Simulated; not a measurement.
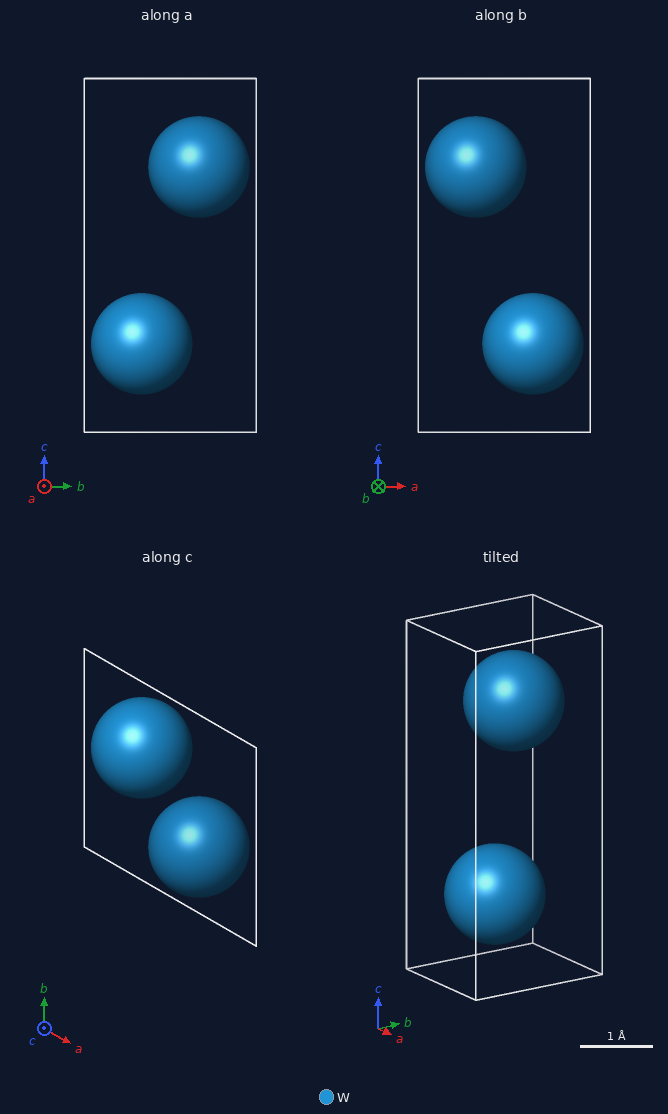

An orthographic spheres-only view of the structure, along the a axis, along the b axis, along the c axis and slightly off an axis. The edges of the conventional unit cell are marked.

Lattice parameters: a = 2.777 Å, b = 2.777 Å, c = 4.951 Å, α = 90.00°, β = 90.00°, γ = 120.00°. Put a along x and b in the xy plane.

**Write the structure as a POSCAR file.**

```
W
1.0
     2.777    0.000    0.000
    -1.388    2.405    0.000
     0.000    0.000    4.951
W
2
Direct
  0.3333 0.6667 0.7500
  0.6667 0.3333 0.2500
```

The model was built from a structure type filled with this element by a generator (whether the element takes this form wasn't checked). Relaxation method: unnamed code, DFT PBE, scalar-relativistic, plane waves, PAW.

The PBE cell relaxation behind this (2 atoms in its input) took 59 s of wall time on one thread of AMD EPYC (Zen 3), with a peak memory of 0.41 GiB. The host was shared, so the time is rough. The program was a development build.
